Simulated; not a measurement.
# LuAs: 7 runs along one coordinate

System: LuAs (F-43m, 2 atoms in the cell).
Method: DFT PBEsol, scalar-relativistic, plane waves, PAW, no spin polarisation.

The 7 runs differ only in the geometry, by an even scaling of the cell at fixed fractional positions. The structure was built on a prototype by a generator; it need not be a known phase.

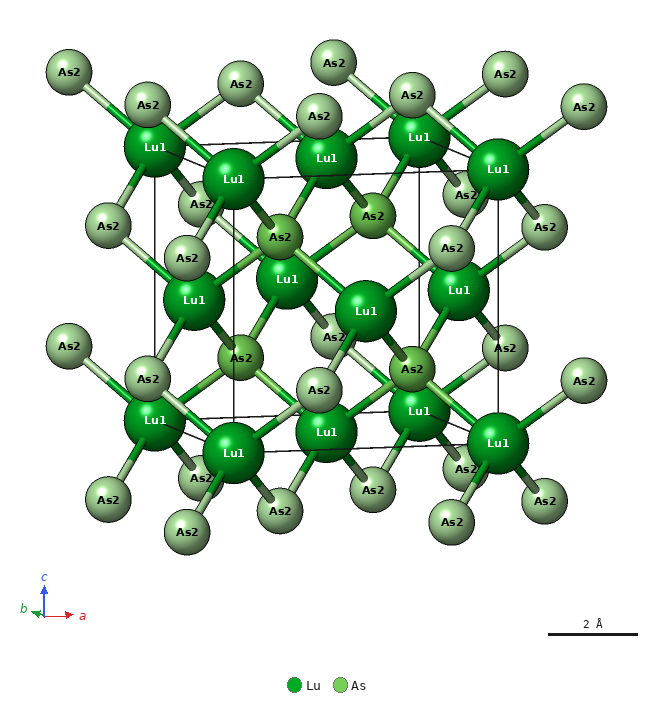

Figure 1. The structure of run 4 (ball-and-stick view of the cell 4 times as large as that of the calculation, set on its symmetry axes, seen slightly off an axis; neighbours outside the cell are drawn fainter; atoms are numbered from 1 in the order of the input).

### Input of run 4
```yaml
crystal:
  lattice:
    - [0.0, 3.1337553836, 3.1337553836]
    - [3.1337553836, 0.0, 3.1337553836]
    - [3.1337553836, 3.1337553836, 0.0]
  atoms:
    - { symbol: Lu, position: [0.0, 0.0, 0.0] }
    - { symbol: As, position: [0.25, 0.25, 0.25] }
basis:
  ecutwfc: 420
  ecutrho_ratio: 4
kpoints:
  mp_grid: { grid: [8, 8, 8] }
hamiltonian:
  xc: pbesol
scf:
  occupations: { method: gaussian, width: 0.05 }
output:
  forces: true
  stress: true
  eigenvalues: true
```

Lattice vectors (Å) and fractional positions of run 4:
```
   0.000000    3.133755    3.133755
   3.133755    0.000000    3.133755
   3.133755    3.133755    0.000000
Lu  0.000000  0.000000  0.000000
As  0.250000  0.250000  0.250000
```

Run 2 differs from it as follows:
```diff
-    - [0.0, 3.1337553836, 3.1337553836]
-    - [3.1337553836, 0.0, 3.1337553836]
-    - [3.1337553836, 3.1337553836, 0.0]
+    - [0.0, 3.1109611412, 3.1109611412]
+    - [3.1109611412, 0.0, 3.1109611412]
+    - [3.1109611412, 3.1109611412, 0.0]
```

### Results, with one run withheld

| run | volume per atom (Å³) | free energy per atom, from the lowest run given (meV) | pressure (GPa) | gap on the mesh (eV) |
| --- | --- | --- | --- | --- |
| 1 | 29.494 | 9.10 | 2.45 | 1.48 |
| 2 | 30.108 | ? | ? | ? |
| 3 | 30.723 | 0.00 | 0.00 | 1.54 |
| 4 | 30.775 | 0.01 | −0.09 | 1.54 |
| 5 | 30.898 | 0.18 | −0.31 | 1.55 |
| 6 | 31.337 | 2.07 | −1.06 | 1.57 |
| 7 | 31.951 | 8.00 | −2.02 | 1.59 |

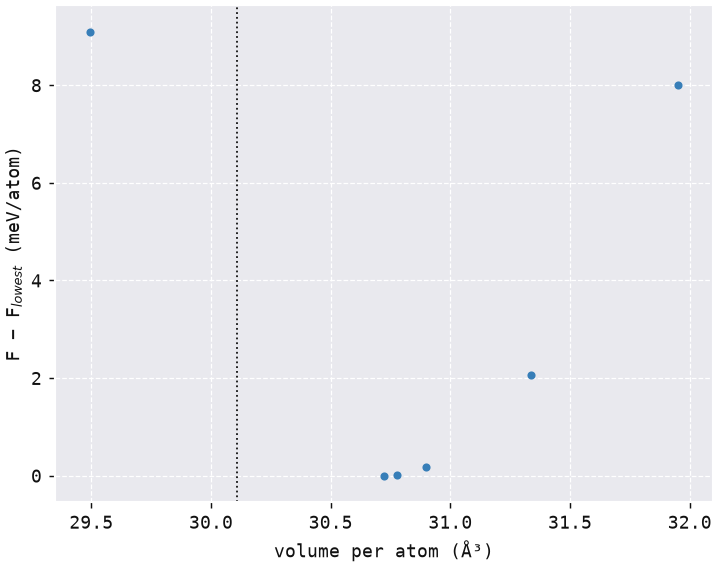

Figure 2. Free energy per atom of the runs given; the dotted line marks run 2.

Estimate the energy of run 2 from the others.

A cubic polynomial in V^(−2/3) (the Birch–Murnaghan form), fitted to the 6 runs given, misses them by at most 0.01 meV per atom. With x = V^(−2/3) − 0.10167 Å⁻², it reads F = 0.087788 − 639.9 x + 1.1538e+06 x² + 25635 x³ (meV per atom). At run 2 it gives 2.19 meV per atom, and the run itself gives 2.20. The slope of the fit gives a pressure −dF/dV of 1.17 GPa there, and the run prints 1.17 GPa. The fit has its minimum at 30.721 Å³ per atom, where V d²F/dV² gives 55.6 GPa: the bulk modulus at this level, since symmetry fixes the shape and the positions. The gap on the mesh goes, without turning, from 1.48 eV in run 1 to 1.59 eV in run 7; run 2 has 1.51 eV. These are gaps of this functional on this mesh, which can miss the band edges; they aren't the measured gap.

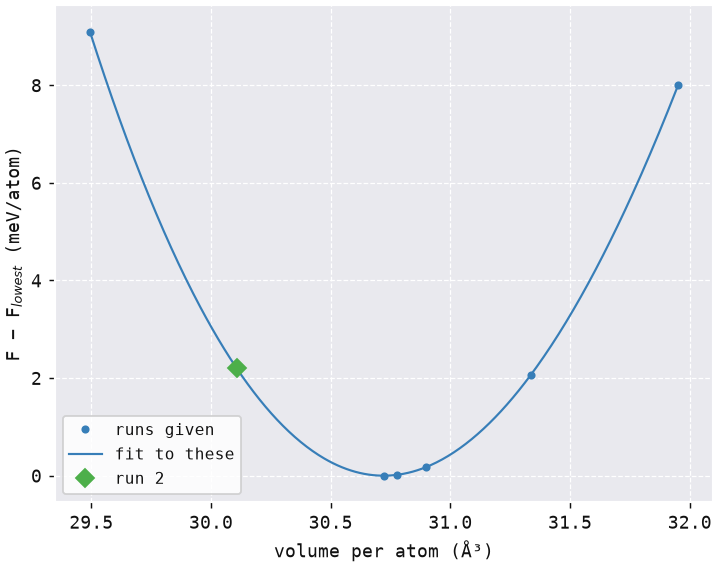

Figure 3. The fit and the withheld run.

### Output, shortened to warnings, some set-up lines, iterations and results (run 2)
```
Basis set: ecut = 420 eV, 1243 PW (Γ), exchange–correlation on 60×60×60 points (8 copies of the dense FFT grid, shifted against one another)
Symmetry: 24 space group operations
k-points: 29 of 512 (time reversal used)
Initial density: superposition of atomic densities (neutral atoms: chi_scale 0, normalization atom), corrected by the library's trained network
[...]
SCF iter   1: F=—  HF=-19426.217981 eV  |F-HF|=—  |Δ(HF+E_count)|=         —  Δρ=2.68e-3  dr2=6.93e-3  ethr=1.77e-3  ⟨swp⟩=5.0  Hψ=3426  notcnv=0
SCF iter   2: F=—  HF=-19426.215503 eV  |F-HF|=—  |Δ(HF+E_count)|=   2.48e-3  Δρ=1.19e-3  dr2=5.46e-4  ethr=1.73e-5  ⟨swp⟩=3.0  Hψ=1948  notcnv=0
SCF iter   3: F=—  HF=-19426.215535 eV  |F-HF|=—  |Δ(HF+E_count)|=   3.29e-5  Δρ=5.11e-4  dr2=1.29e-4  ethr=1.36e-6  ⟨swp⟩=3.0  Hψ=1485  notcnv=0
SCF iter   4: F=—  HF=-19426.215527 eV  |F-HF|=—  |Δ(HF+E_count)|=   8.69e-6  Δρ=2.92e-4  dr2=3.71e-5  ethr=3.23e-7  ⟨swp⟩=2.9  Hψ=1586  notcnv=0
SCF iter   5: F=—  HF=-19426.215534 eV  |F-HF|=—  |Δ(HF+E_count)|=   7.14e-6  Δρ=7.78e-5  dr2=2.31e-6  ethr=9.27e-8  ⟨swp⟩=2.3  Hψ=1320  notcnv=0
SCF iter   6: F=-19426.215535 eV  HF=-19426.215535 eV  |F-HF|=7.64e-9  |Δ(HF+E_count)|=   1.06e-6  Δρ=1.39e-5  dr2=7.62e-8  ethr=2.50e-10  ⟨swp⟩=7.8  Hψ=5162  notcnv=0
SCF 1 converged in 6 iterations: F = -19426.215535 eV  dr2 = 7.62e-8
SCF converged after 6 iterations
Free energy (F): -19426.215535 eV
Harris-Foulkes:  -19426.215535 eV  (|F-HF|=7.64e-9)
Internal energy: -19426.215535 eV  (E = F + TS)
E sigma→0 (E₀):  -19426.215535 eV
Fermi energy:    8.938395 eV
--- Per-component energies (eV) ---
  E_band       = -348.834222
  E_kinetic    = 523.204792
  E_local      = -9602.926398  (includes V_loc(G=0)·N_el)
  E_nonlocal   = -85.698483
  E_hartree    = 4286.853087
  E_xc         = -295.537945
  E_vxc        = -337.211871  (∫ρ·V_xc dr)
  E_paw        = -9048.641252  (= ΣΔE_a)
  E_vpaw       = 580.088985  (= ΣTr[D̂ρ^β])
  E_aug_tail   = 0.000046  (compensation charges beyond the density's cutoff)
  E_ewald      = -5205.627978
  E_core_change = 2.158596  (= ΣΔE_core)
  E_smearing   = -0.000000  (= −TS)
  E_closure    = -0.000000  (closes the sum)
  Σ components = -19426.215535   (vs F -19426.215535, Δ=0.00e0)
--- Forces (eV/Å), atoms counted from 1 ---
  atom   1  Lu     0.00000000    -0.00000000     0.00000000
  atom   2  As    -0.00000000     0.00000000     0.00000000
  max |Σ_I F_I| component: 3.98e-16 eV/Å
--- Stress (GPa, compression-positive) ---
        1.166282       0.000000      -0.000000
        0.000000       1.166282       0.000000
       -0.000000       0.000000       1.166282
  P = ⅓ Tr σ = 1.1663 GPa (11.663 kbar)
```

Timing: 7 timed runs behind this (PBEsol single point; inputs of 2 atoms) needed 2.1 to 2.6 s of wall time each (median 2.6 s), on 4 threads (processor not recorded). The program was a development build.
